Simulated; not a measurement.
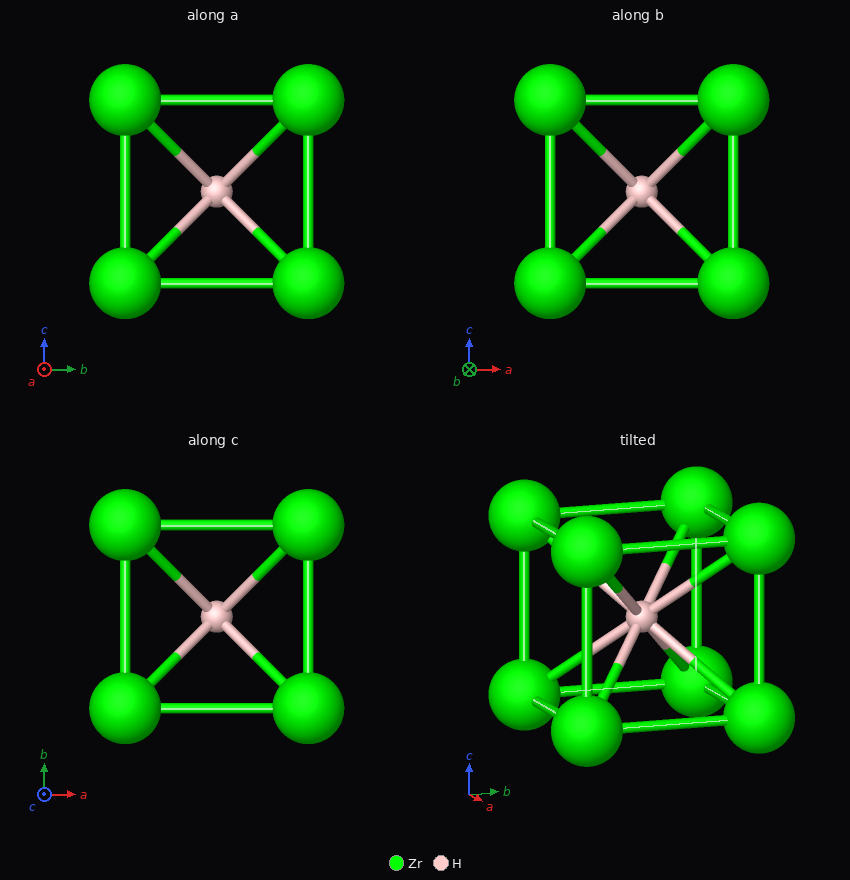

Ball-and-stick drawing of the structure, looking along the a axis, along the b axis, along the c axis and slightly off an axis. Atoms at the boundary of the conventional unit cell (the box) are drawn once for each face, edge or corner they touch.

Lattice parameters: a = 2.919 Å, b = 2.919 Å, c = 2.919 Å, α = 90.00°, β = 90.00°, γ = 90.00°.

> Write down what is shown as a table of Wyckoff sites.

Space group Pm-3m (No. 221).
```
atom  site       x       y       z
  Zr    1a  0.0000  0.0000  0.0000
   H    1b  0.5000  0.5000  0.5000
```

Provenance: a structure type filled with these elements by a generator (whether the compound takes this form wasn't checked). It is drawn as it came out of a relaxation with DFT PBE, scalar-relativistic, plane waves, PAW.

Run time: the PBE cell relaxation behind this (2 atoms in its input) took 14 s of wall time on one thread of Arm Neoverse V2, with a peak memory of 0.35 GiB. The host was shared, and the program was a development build.
